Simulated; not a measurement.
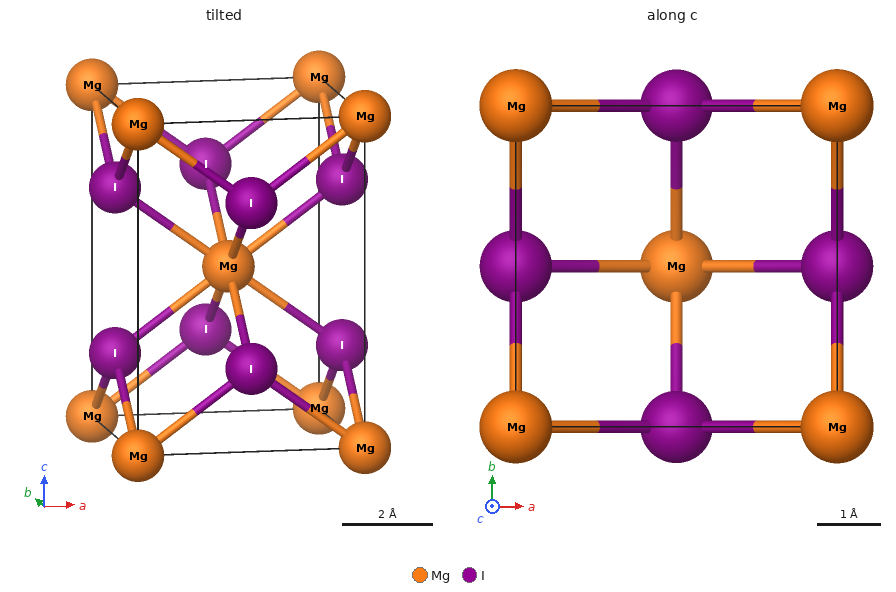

Structure drawing (ball-and-stick), viewed slightly off an axis and along the c axis. Lines trace the edges of the conventional unit cell.

MgI2, space group I4/mmm (No. 139), a = 5.167 Å, b = 5.167 Å, c = 7.511 Å, α = 90.00°, β = 90.00°, γ = 90.00°. Starting structure: a structure type filled with these elements by a generator (whether the compound takes this form wasn't checked). The cell was then strained or its atoms displaced on purpose. A calculation with the program used it as input.

This one geometry was computed with an electronic-structure code (DFT, plane waves, PAW) at three levels of theory: HSE06, PBE and r2SCAN. It was relaxed with r2SCAN and then strained.

### How does the band gap change with the level of theory?

PBE: a gap of 0.62 eV, indirect; r2SCAN: a gap of 1.23 eV, direct; HSE06: a gap of 1.45 eV, indirect.

### Collect the results in a table.

| level | cutoff (eV) | k-mesh of the run's cell | gap (eV) | pressure (GPa) |
| --- | --- | --- | --- | --- |
| HSE06 | 420 | 4×4×4 | 1.45 | 1.4 |
| PBE | 420 | 6×6×6 | 0.62 | 2.1 |
| r2SCAN | 500 | 6×6×6 | 1.23 | 1.9 |

Gaps are taken on the k-mesh, the band path or extra points of each run.

Wall time of the runs with 3 atoms in the input: PBE single point, 1.4 s; r2SCAN single point, 3.3 s; HSE06 single point, 37 s. They ran on 4 threads (processor not recorded). This isn't a like-for-like benchmark. The program was a development build.
